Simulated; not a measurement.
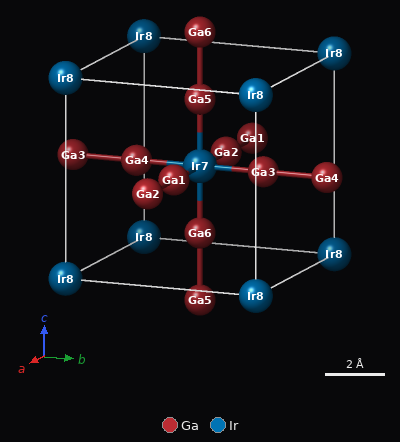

Figure 1. The starting structure (ball-and-stick view of the cell of the calculation, seen slightly off an axis; bonded neighbours outside the cell are drawn too; atoms are numbered from 1 in the order of the input).

# Geometry relaxation, with input and output: Ga3Ir (part 1 of 3)

The run: geometry relaxation of Ga3Ir (8 atoms in the cell). Method and program: DFT PBE, scalar-relativistic, plane waves, PAW, spin-polarised.

The structure was made by a generator, so it may or may not be a known phase. Figures and captions count atoms from 1; the log counts them from 0 in places.

## Log
```
Engine: dft, x86_64-unknown-linux-gnu
Pseudopotentials: kind: paw
Pseudopotential: Ga, paw, valence charge 13, recommended cutoff 420 eV (normal), Ga.paw
Pseudopotential: Ir, paw, valence charge 17, recommended cutoff 420 eV (normal), Ir.paw
Functional definition: PBE
  parameter kappa = 0.804
  parameter beta = 0.06672455060314922
  exchange = pbe_x(kappa = kappa, mu = beta*pi^2/3)
  correlation = pbe_c(beta = beta)
Crystal: 8 atoms, lattice volume = 354.394 Å³
Basis set: ecut = 420 eV, 6931 PW (Γ), exchange–correlation on 96×96×96 points (8 copies of the dense FFT grid, shifted against one another)
Bands: 69, of which v1, the nominal top of the filled ones, is band 56 counted from 1 (55 counted from 0)
Symmetry: 48 space group operations
Space group: Pm-3m (ITA 221), of the structure as read, at distance tolerance 7.1e-5 Å
Magnetic group: BNS 221.92 (UNI 1594), of the structure as read, at distance tolerance 7.1e-5 Å
k-points: 20 of 216
Non-local potential: Ga, projectors of the file, l = 0: 2, l = 1: 2, l = 2: 3, l = 3: 1
Non-local potential: Ir, projectors of the file, l = 0: 3, l = 1: 2, l = 2: 2, l = 3: 1
PAW form: soft (Blöchl's): semilocal exchange-correlation on the pseudo side does not see the compensation charge
PAW one-centre angular grid: Ga, 590 points (default); XC on 64 Gauss nodes
PAW one-centre angular grid: Ir, 590 points (default); XC on 64 Gauss nodes
Starting moments: Σ|m| = 2.5 μB on 1 of 8 sites
Initial wavefunctions: pseudopotential atomic-orbital guess
Functional: x = pbe(κ = 0.804, μ = 0.2195149727645171), c = pbe(β = 0.06672455060314922)
SCF iter   1: F=—  HF=-46561.089363 eV  |F-HF|=—  |Δ(HF+E_count)|=         —  Δρ=2.07e-2 (↑1.77e-2 ↓2.07e-2)  dr2=1.46e1  dr2_m=4.71e-2  M=1.891 μB ∫|m|=2.295 μB  β_m=0.30  ethr=3.10e-3  ⟨swp⟩=6.1  Hψ=9651  notcnv=0
Mixer restart at iter 1: flushing history
preconditioner: auto → none  [metal: Δε(μ)=0.002 eV  Ē_g=12.868 eV  σ=0.100 eV  W_gap=0.01  n_scr=80 (ndim 8)  ℏωp=19.3 eV  f_vac=0.333  D(μ)=22.78/eV (n_scr^D=250)  sad-step TF]
SCF iter   2: F=—  HF=-46559.910258 eV  |F-HF|=—  |Δ(HF+E_count)|=    1.18e0  Δρ=1.47e-2 (↑1.17e-2 ↓1.47e-2)  dr2=6.26e0  dr2_m=4.78e-2  M=1.796 μB ∫|m|=2.327 μB  β_m=0.52  ethr=3.10e-3  ⟨swp⟩=2.6  Hψ=4047  notcnv=0  defer=192
SCF iter   3: F=—  HF=-46559.143156 eV  |F-HF|=—  |Δ(HF+E_count)|=   7.67e-1  Δρ=1.58e-2 (↑8.45e-3 ↓1.58e-2)  dr2=6.49e0  dr2_m=9.77e-2  M=2.243 μB ∫|m|=3.007 μB  β_m=0.42  ethr=3.10e-3  ⟨swp⟩=3.0  Hψ=3814  notcnv=0  defer=201
SCF iter   4: F=—  HF=-46559.179583 eV  |F-HF|=—  |Δ(HF+E_count)|=   3.64e-2  Δρ=1.14e-2 (↑5.95e-3 ↓1.14e-2)  dr2=2.59e0  dr2_m=6.60e-2  M=1.375 μB ∫|m|=2.374 μB  β_m=0.34  ethr=3.10e-3  ⟨swp⟩=2.8  Hψ=3977  notcnv=0  defer=152
SCF iter   5: F=—  HF=-46559.074101 eV  |F-HF|=—  |Δ(HF+E_count)|=   1.05e-1  Δρ=7.52e-3 (↑2.10e-3 ↓7.52e-3)  dr2=3.99e-1  dr2_m=4.43e-2  M=1.616 μB ∫|m|=2.536 μB  β_m=0.54  ethr=2.31e-3  ⟨swp⟩=1.9  Hψ=3305  notcnv=0  defer=147
SCF iter   6: F=—  HF=-46559.130543 eV  |F-HF|=—  |Δ(HF+E_count)|=   5.64e-2  Δρ=2.51e-3 (↑1.83e-3 ↓2.51e-3)  dr2=1.07e-1  dr2_m=4.93e-3  M=1.719 μB ∫|m|=2.804 μB  β_m=0.49  ethr=3.56e-4  ⟨swp⟩=2.0  Hψ=3435  notcnv=0  defer=159
SCF iter   7: F=—  HF=-46559.127529 eV  |F-HF|=—  |Δ(HF+E_count)|=         —  Δρ=1.04e-3 (↑4.33e-4 ↓1.04e-3)  dr2=2.45e-2  dr2_m=8.08e-4  M=1.741 μB ∫|m|=2.845 μB  β_m=0.49  ethr=9.59e-5  ⟨swp⟩=2.1  Hψ=3653  notcnv=0  defer=146
Mixer restart at iter 7: flushing history
SCF iter   8: F=—  HF=-46559.130506 eV  |F-HF|=—  |Δ(HF+E_count)|=   2.98e-3  Δρ=1.86e-3 (↑8.86e-4 ↓1.86e-3)  dr2=9.54e-2  dr2_m=9.47e-4  M=1.653 μB ∫|m|=2.724 μB  β_m=0.34  ethr=2.19e-5  ⟨swp⟩=2.0  Hψ=4099  notcnv=1  defer=148  recentre
SCF iter   9: F=—  HF=-46559.125884 eV  |F-HF|=—  |Δ(HF+E_count)|=   4.62e-3  Δρ=4.83e-4 (↑2.17e-4 ↓4.83e-4)  dr2=4.03e-3  dr2_m=1.94e-4  M=1.721 μB ∫|m|=2.825 μB  β_m=0.31  ethr=2.19e-5  ⟨swp⟩=2.0  Hψ=3590  notcnv=0  defer=142
SCF iter  10: F=—  HF=-46559.125715 eV  |F-HF|=—  |Δ(HF+E_count)|=   1.69e-4  Δρ=2.20e-4 (↑2.20e-4 ↓1.28e-4)  dr2=5.74e-4  dr2_m=4.48e-5  M=1.701 μB ∫|m|=2.816 μB  β_m=0.27  ethr=3.60e-6  ⟨swp⟩=2.0  Hψ=3172  notcnv=0  defer=142
SCF iter  11: F=—  HF=-46559.125694 eV  |F-HF|=—  |Δ(HF+E_count)|=   2.15e-5  Δρ=1.02e-4 (↑1.02e-4 ↓7.57e-5)  dr2=1.91e-5  dr2_m=1.97e-5  M=1.695 μB ∫|m|=2.823 μB  β_m=0.46  ethr=5.13e-7  ⟨swp⟩=2.0  Hψ=3179  notcnv=0  defer=142
SCF iter  12: F=—  HF=-46559.125734 eV  |F-HF|=—  |Δ(HF+E_count)|=   4.07e-5  Δρ=4.43e-5 (↑4.09e-5 ↓4.43e-5)  dr2=8.22e-7  dr2_m=5.62e-6  M=1.682 μB ∫|m|=2.838 μB  β_m=0.54  ethr=1.71e-8  ⟨swp⟩=2.2  Hψ=4747  notcnv=0  defer=142
SCF iter  13: F=—  HF=-46559.125760 eV  |F-HF|=—  |Δ(HF+E_count)|=   2.59e-5  Δρ=2.74e-5 (↑2.74e-5 ↓2.60e-5)  dr2=3.40e-7  dr2_m=2.13e-6  M=1.671 μB ∫|m|=2.849 μB  β_m=0.69  ethr=7.34e-10  ⟨swp⟩=3.0  Hψ=5645  notcnv=0  defer=142
SCF iter  14: F=—  HF=-46559.125776 eV  |F-HF|=—  |Δ(HF+E_count)|=   1.62e-5  Δρ=1.73e-5 (↑1.73e-5 ↓1.13e-5)  dr2=8.81e-7  dr2_m=5.19e-7  M=1.659 μB ∫|m|=2.862 μB  β_m=0.67  ethr=3.03e-10  ⟨swp⟩=3.0  Hψ=5769  notcnv=0  defer=142
SCF iter  15: F=—  HF=-46559.125780 eV  |F-HF|=—  |Δ(HF+E_count)|=   3.51e-6  Δρ=8.90e-6 (↑6.06e-6 ↓8.90e-6)  dr2=2.64e-7  dr2_m=1.34e-7  M=1.651 μB ∫|m|=2.869 μB  β_m=0.79  ethr=3.03e-10  ⟨swp⟩=3.0  Hψ=5563  notcnv=0  defer=142
SCF iter  16: F=—  HF=-46559.125780 eV  |F-HF|=—  |Δ(HF+E_count)|=   5.25e-7  Δρ=2.89e-6 (↑1.77e-6 ↓2.89e-6)  dr2=1.70e-8  dr2_m=1.23e-8  M=1.649 μB ∫|m|=2.872 μB  β_m=0.84  ethr=2.36e-10  ⟨swp⟩=2.0  Hψ=4832  notcnv=0  defer=142
SCF iter  17: F=—  HF=-46559.125781 eV  |F-HF|=—  |Δ(HF+E_count)|=   5.98e-8  Δρ=2.81e-6 (↑1.00e-6 ↓2.81e-6)  dr2=1.34e-7  dr2_m=3.56e-9  M=1.648 μB ∫|m|=2.873 μB  β_m=0.84  ethr=1.52e-11  ⟨swp⟩=3.0  Hψ=5210  notcnv=0  defer=142
SCF iter  18: F=—  HF=-46559.125781 eV  |F-HF|=—  |Δ(HF+E_count)|=   4.15e-9  Δρ=2.07e-6 (↑8.06e-7 ↓2.07e-6)  dr2=1.02e-7  dr2_m=1.78e-9  M=1.648 μB ∫|m|=2.873 μB  β_m=0.57  ethr=1.52e-11  ⟨swp⟩=2.0  Hψ=4979  notcnv=0  defer=142
SCF iter  19: F=-46559.125780 eV  HF=-46559.125780 eV  |F-HF|=1.46e-11  |Δ(HF+E_count)|=   7.01e-9  Δρ=1.28e-7 (↑1.28e-7 ↓9.16e-8)  dr2=5.42e-11  dr2_m=2.55e-11  M=1.648 μB ∫|m|=2.873 μB  ethr=1.52e-11  ⟨swp⟩=12.7  Hψ=14888  notcnv=0
SCF 1 converged in 19 iterations: F = -46559.125780 eV  dr2 = 5.42e-11
  greatest PAW one-centre occupation: 1.003 electrons in one spin orbital (limit 2), on the Ir atom at site 7 (counted from 0), in its partial waves of l = 1
relax step   1: F+E_penalty+E_count = -46559.12578050 eV  Δ(F+E_penalty+E_count) = +0.000e0 eV  max|allowed force component| = 1.305e-2 eV/Å  Δτ_max = 0.0000 Å  P = +0.448 GPa  Ω = 354.394 Å³  (19 SCF iters, accepted)
Crystal: 8 atoms, lattice volume = 357.932 Å³
Basis set: ecut = 420 eV, 6979 PW (Γ), exchange–correlation on 96×96×96 points (8 copies of the dense FFT grid, shifted against one another)
Initial density: handed on by an earlier stage of this run
Starting moments: Σ|m| = 2.5 μB on 1 of 8 sites; this step starts from the density that it was given
Initial wavefunctions: those handed on with the density
iter 1 solved again at ethr=2.40e-6 eV; its pass at ethr=3.10e-3 eV (dr2=2.68e-3 eV) is discarded
SCF iter   1: F=—  HF=-46559.132224 eV  |F-HF|=—  |Δ(HF+E_count)|=         —  Δρ=2.65e-4 (↑2.50e-4 ↓2.65e-4)  dr2=2.21e-3  dr2_m=5.74e-5  M=1.641 μB ∫|m|=2.884 μB  β_m=0.65  ethr=2.40e-6  ⟨swp⟩=2.0  Hψ=11930  notcnv=0
preconditioner: auto → none  [metal: Δε(μ)=0.005 eV  Ē_g=13.054 eV  σ=0.100 eV  W_gap=0.03  n_scr=56 (ndim 8)  ℏωp=19.2 eV  f_vac=0.361  D(μ)=8.26/eV (n_scr^D=56)]
SCF iter   2: F=—  HF=-46559.135042 eV  |F-HF|=—  |Δ(HF+E_count)|=   2.82e-3  Δρ=7.52e-4 (↑7.52e-4 ↓7.45e-4)  dr2=2.14e-2  dr2_m=4.11e-5  M=1.667 μB ∫|m|=2.883 μB  β_m=0.21  ethr=1.98e-6  ⟨swp⟩=2.9  Hψ=5095  notcnv=0  recentre
SCF iter   3: F=—  HF=-46559.132164 eV  |F-HF|=—  |Δ(HF+E_count)|=   2.88e-3  Δρ=1.59e-4 (↑1.30e-4 ↓1.59e-4)  dr2=2.10e-4  dr2_m=3.60e-5  M=1.647 μB ∫|m|=2.884 μB  β_m=0.40  ethr=1.98e-6  ⟨swp⟩=2.5  Hψ=4951  notcnv=0
SCF iter   4: F=—  HF=-46559.132163 eV  |F-HF|=—  |Δ(HF+E_count)|=   9.72e-7  Δρ=4.22e-5 (↑4.22e-5 ↓2.66e-5)  dr2=1.37e-5  dr2_m=2.51e-6  M=1.649 μB ∫|m|=2.884 μB  β_m=0.46  ethr=1.88e-7  ⟨swp⟩=2.0  Hψ=3486  notcnv=0
SCF iter   5: F=—  HF=-46559.132167 eV  |F-HF|=—  |Δ(HF+E_count)|=   4.25e-6  Δρ=2.24e-5 (↑1.07e-5 ↓2.24e-5)  dr2=4.04e-6  dr2_m=5.07e-7  M=1.649 μB ∫|m|=2.884 μB  β_m=0.40  ethr=1.22e-8  ⟨swp⟩=2.0  Hψ=4820  notcnv=0
SCF iter   6: F=—  HF=-46559.132167 eV  |F-HF|=—  |Δ(HF+E_count)|=   1.49e-7  Δρ=7.86e-6 (↑4.73e-6 ↓7.86e-6)  dr2=1.26e-7  dr2_m=9.14e-8  M=1.649 μB ∫|m|=2.883 μB  β_m=0.54  ethr=3.61e-9  ⟨swp⟩=2.0  Hψ=3176  notcnv=0
SCF iter   7: F=—  HF=-46559.132167 eV  |F-HF|=—  |Δ(HF+E_count)|=   2.39e-7  Δρ=2.27e-6 (↑1.30e-6 ↓2.27e-6)  dr2=1.55e-8  dr2_m=8.33e-9  M=1.650 μB ∫|m|=2.883 μB  β_m=0.55  ethr=1.13e-10  ⟨swp⟩=2.0  Hψ=4987  notcnv=0
SCF iter   8: F=—  HF=-46559.132167 eV  |F-HF|=—  |Δ(HF+E_count)|=   1.02e-7  Δρ=6.09e-6 (↑6.28e-7 ↓6.09e-6)  dr2=5.47e-7  dr2_m=2.96e-8  M=1.650 μB ∫|m|=2.882 μB  β_m=0.68  ethr=1.39e-11  ⟨swp⟩=2.0  Hψ=4817  notcnv=0
SCF iter   9: F=-46559.132167 eV  HF=-46559.132167 eV  |F-HF|=9.40e-8  |Δ(HF+E_count)|=   1.81e-8  Δρ=2.77e-6 (↑3.21e-7 ↓2.77e-6)  dr2=1.06e-7  dr2_m=6.69e-9  M=1.650 μB ∫|m|=2.882 μB  ethr=1.39e-11  ⟨swp⟩=5.3  Hψ=15321  notcnv=0
the search or the solves at the SCF's close seem to have found levels that the self-consistency loop had missed (the run counts 1). By its estimate they hold under 1e-12 electrons; where the run keeps them, the occupations were computed again with them
SCF 2 converged in 9 iterations: F = -46559.132167 eV  dr2 = 1.06e-7
relax step   2: F+E_penalty+E_count = -46559.13216705 eV  Δ(F+E_penalty+E_count) = -6.387e-3 eV  max|allowed force component| = 5.312e-2 eV/Å  Δτ_max = 0.0003 Å  P = +0.172 GPa  Ω = 357.932 Å³  energy of the carried Pulay correction = -4.949e-4 eV  (9 SCF iters, dr2 threshold 5.02e-7 eV, accepted)
Crystal: 8 atoms, lattice volume = 361.201 Å³
Basis set: ecut = 420 eV, 7075 PW (Γ), exchange–correlation on 96×96×96 points (8 copies of the dense FFT grid, shifted against one another)
iter 1 solved again at ethr=1.60e-6 eV; its pass at ethr=3.10e-3 eV (dr2=1.79e-3 eV) is discarded
SCF iter   1: F=—  HF=-46559.132157 eV  |F-HF|=—  |Δ(HF+E_count)|=         —  Δρ=2.78e-4 (↑2.67e-4 ↓2.78e-4)  dr2=1.63e-3  dr2_m=3.90e-5  M=1.648 μB ∫|m|=2.882 μB  β_m=0.65  ethr=1.60e-6  ⟨swp⟩=2.0  Hψ=12094  notcnv=0
preconditioner: auto → none  [metal: Δε(μ)=0.008 eV  Ē_g=13.037 eV  σ=0.100 eV  W_gap=0.04  n_scr=80 (ndim 8)  ℏωp=19.1 eV  f_vac=0.364  D(μ)=8.36/eV (n_scr^D=56)]
SCF iter   2: F=—  HF=-46559.132946 eV  |F-HF|=—  |Δ(HF+E_count)|=   7.89e-4  Δρ=4.16e-4 (↑3.74e-4 ↓4.16e-4)  dr2=7.19e-3  dr2_m=2.79e-5  M=1.668 μB ∫|m|=2.888 μB  β_m=0.25  ethr=1.45e-6  ⟨swp⟩=2.0  Hψ=3558  notcnv=0  recentre
SCF iter   3: F=—  HF=-46559.132153 eV  |F-HF|=—  |Δ(HF+E_count)|=   7.93e-4  Δρ=1.69e-4 (↑1.62e-4 ↓1.69e-4)  dr2=4.39e-4  dr2_m=1.99e-5  M=1.653 μB ∫|m|=2.884 μB  β_m=0.29  ethr=1.45e-6  ⟨swp⟩=2.0  Hψ=3508  notcnv=0
SCF iter   4: F=—  HF=-46559.132117 eV  |F-HF|=—  |Δ(HF+E_count)|=   3.62e-5  Δρ=7.47e-5 (↑7.47e-5 ↓6.63e-5)  dr2=2.67e-5  dr2_m=7.03e-6  M=1.658 μB ∫|m|=2.883 μB  β_m=0.32  ethr=3.92e-7  ⟨swp⟩=2.0  Hψ=3255  notcnv=0
SCF iter   5: F=—  HF=-46559.132123 eV  |F-HF|=—  |Δ(HF+E_count)|=   6.49e-6  Δρ=3.21e-5 (↑3.21e-5 ↓2.92e-5)  dr2=3.60e-6  dr2_m=1.62e-6  M=1.659 μB ∫|m|=2.881 μB  β_m=0.43  ethr=2.38e-8  ⟨swp⟩=2.0  Hψ=3197  notcnv=0
SCF iter   6: F=—  HF=-46559.132126 eV  |F-HF|=—  |Δ(HF+E_count)|=   2.93e-6  Δρ=1.04e-5 (↑8.70e-6 ↓1.04e-5)  dr2=1.54e-7  dr2_m=2.37e-7  M=1.661 μB ∫|m|=2.879 μB  β_m=0.63  ethr=3.21e-9  ⟨swp⟩=2.2  Hψ=4987  notcnv=0
SCF iter   7: F=—  HF=-46559.132127 eV  |F-HF|=—  |Δ(HF+E_count)|=   9.76e-7  Δρ=5.36e-6 (↑5.04e-6 ↓5.36e-6)  dr2=8.17e-8  dr2_m=7.57e-8  M=1.663 μB ∫|m|=2.877 μB  β_m=0.60  ethr=1.38e-10  ⟨swp⟩=2.1  Hψ=5010  notcnv=0
iter 8 did not close the SCF: its close was put off for a magnetic moment that had not settled (scf_convergence_deferred on its scf_iter line)
SCF iter   8: F=-46559.132128 eV  HF=-46559.132128 eV  |F-HF|=4.14e-9  |Δ(HF+E_count)|=   2.98e-7  Δρ=4.96e-6 (↑3.57e-6 ↓4.96e-6)  dr2=1.49e-7  dr2_m=5.27e-8  M=1.664 μB ∫|m|=2.876 μB  β_m=0.80  ethr=7.29e-11  ⟨swp⟩=5.6  Hψ=16702  notcnv=0
SCF iter   9: F=—  HF=-46559.132128 eV  |F-HF|=—  |Δ(HF+E_count)|=   3.55e-7  Δρ=1.77e-6 (↑1.77e-6 ↓1.45e-6)  dr2=2.28e-8  dr2_m=7.00e-9  M=1.667 μB ∫|m|=2.874 μB  β_m=0.87  ethr=7.29e-11  ⟨swp⟩=2.5  Hψ=4623  notcnv=0
SCF iter  10: F=-46559.132128 eV  HF=-46559.132128 eV  |F-HF|=6.06e-8  |Δ(HF+E_count)|=   7.23e-8  Δρ=1.96e-6 (↑7.28e-7 ↓1.96e-6)  dr2=6.65e-8  dr2_m=2.52e-9  M=1.668 μB ∫|m|=2.873 μB  ethr=2.04e-11  ⟨swp⟩=5.2  Hψ=15905  notcnv=0
the search or the solves at the SCF's close seem to have found levels that the self-consistency loop had missed (the run counts 1). By its estimate they hold under 1e-12 electrons; where the run keeps them, the occupations were computed again with them
SCF 3 converged in 10 iterations: F = -46559.132128 eV  dr2 = 6.65e-8
relax step   3: F+E_penalty+E_count = -46559.13212793 eV  Δ(F+E_penalty+E_count) = +3.912e-5 eV  max|allowed force component| = 1.270e-1 eV/Å  Δτ_max = 0.0068 Å  P = +0.023 GPa  Ω = 361.201 Å³  energy of the carried Pulay correction = -9.479e-4 eV  (10 SCF iters, dr2 threshold 1.76e-7 eV, accepted)
Crystal: 8 atoms, lattice volume = 360.881 Å³
iter 1 solved again at ethr=2.35e-7 eV; its pass at ethr=3.10e-3 eV (dr2=2.63e-4 eV) is discarded
```

The PBE cell relaxation behind this (8 atoms in its input) took 5.7 min on one thread of AMD EPYC 7R43 (Zen 3), with a peak memory of 1.1 GiB. Launch command: `dft run input.yaml --threads 1 --pin off --max-ram 2560MiB --backend cpu --events-out ev --progress --plain --runs-dir out`. The host was shared, and the program was a development build.
